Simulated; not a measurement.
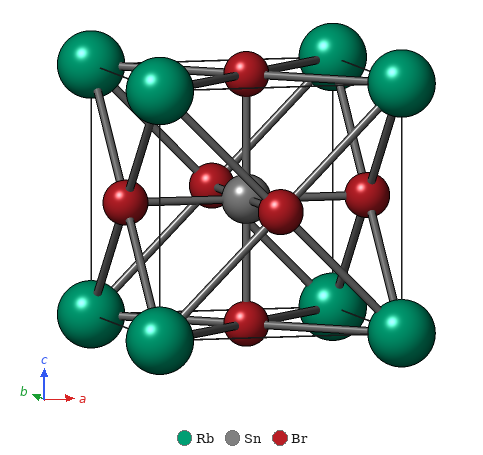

A ball-and-stick picture of a crystal structure, seen slightly off an axis. The wireframe shows the conventional unit cell.

RbSnBr$_{3}$, cubic perovskite, space group Pm-3m (No. 221), a = 5.820 Å, b = 5.820 Å, c = 5.820 Å, α = 90.00°, β = 90.00°, γ = 90.00°. The structure comes from a structure type filled with these elements by a generator (whether the compound takes this form wasn't checked). Earlier steps of the study, as a rule a relaxation of our own, may have changed the cell and positions, so they can lie some per cent off the listed ones. It was run through an electronic-structure code as a DFT input.

This one geometry was computed with an electronic-structure code (DFT, plane waves, PAW) at three levels of theory: r2SCAN, HSE06 and PBE. It was relaxed beforehand with r2SCAN.

> How does the band gap change with the level of theory?

PBE: a gap of 0.46 eV, direct; r2SCAN: a gap of 0.64 eV, direct; HSE06: a gap of 0.89 eV, direct.

> Collect the results in a table.

| level | cutoff (eV) | k-mesh of the run's cell | gap (eV) | pressure (GPa) |
| --- | --- | --- | --- | --- |
| r2SCAN | 500 | 4×4×4 | 0.64 | 0.0 |
| HSE06 | 420 | 4×4×4 | 0.89 | 0.3 |
| PBE | 420 | 4×4×4 | 0.46 | 0.7 |

Gaps are taken on the k-mesh, the band path or extra points of each run.

Wall time of the runs with 5 atoms in the input: PBE single point, 1.9 s; r2SCAN single point, 4.5 s; HSE06 single point, 82 s. They ran on 4 threads of Arm Neoverse V1. Launch command: `dft run input.yaml --threads 4 --pin off --max-ram 4608MiB --backend cpu --events-out ev --progress --plain --runs-dir out`. This isn't a like-for-like benchmark. The hosts were shared, so the times are rough. The program was a development build.
